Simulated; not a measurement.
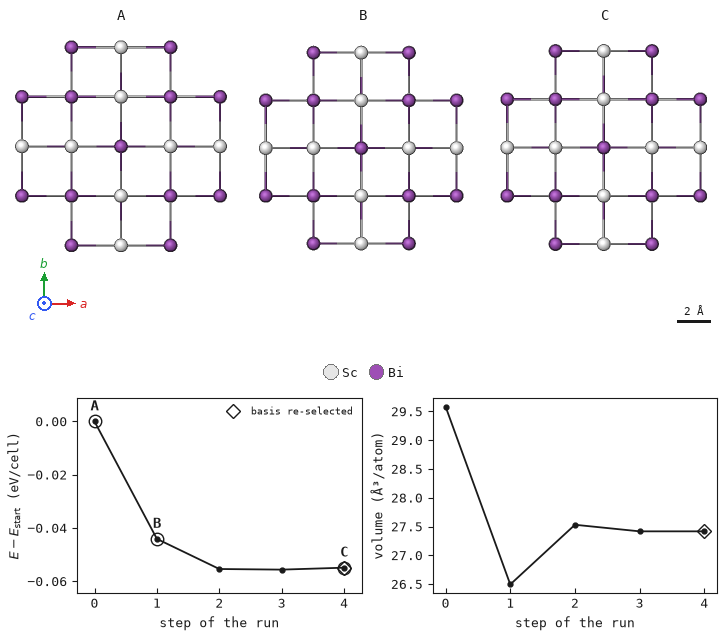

Frames of a relaxation of a crystal of ScBi (a generated structure, set up in Fm-3m), marked on the history of the run. Style: ball-and-stick. Shown: the conventional cell (4 times the calculation's cell), along the c axis. Lengths and directions refer to the drawn axes.

Case: cell and atoms relaxed from a first guess.

Level of theory: DFT, PBE, PAW with the program's default frozen-core files, scalar-relativistic. (plane-wave cutoff 420 eV; k-point mesh 10 × 10 × 10; occupations fermi dirac; smearing width 0.05 eV; no spin polarisation; cell and atoms relaxed; force threshold 0.005 eV/Å; at most 80 steps)

Question: What happens along the run?

Answer: No atom moves by more than 0.005 Å relative to the cell. Cell: a = b = c 6.186 → 6.031 Å (−2.5 %). Volume −7.3 %. Near-neighbour distances that change, for instance: Bi–Sc 3.093 → 3.015 Å. The space group stays Fm-3m (No. 225). Over 3 accepted moves (4 points after the start) the energy falls by 54.9 meV per cell of the calculation. All forces vanish by symmetry, so only the cell relaxes. Pressure: −3.78 GPa at the start and −0.01 GPa at the end. The SCF was repeated once at an unchanged geometry on a basis and grid sized afresh for the cell, which shifted the energy by 0.7 meV per cell of the calculation at most. The run took of the order of 6 core-seconds on a shared host. From step 0 to 1: volume −10.4 %, energy −44.1 meV per cell of the calculation. From step 1 to 4: volume +3.5 %, energy −10.8 meV per cell of the calculation.

```tsv
step	E − E(0), meV/atom	pressure, GPa	volume, Å³/atom	note
0	0.00	-3.78	29.584	
1	-22.04	2.14	26.495	
2	-27.69	-0.25	27.532	
3	-27.80	-0.01	27.417	
4	-27.44	-0.01	27.417	same geometry, new basis
```
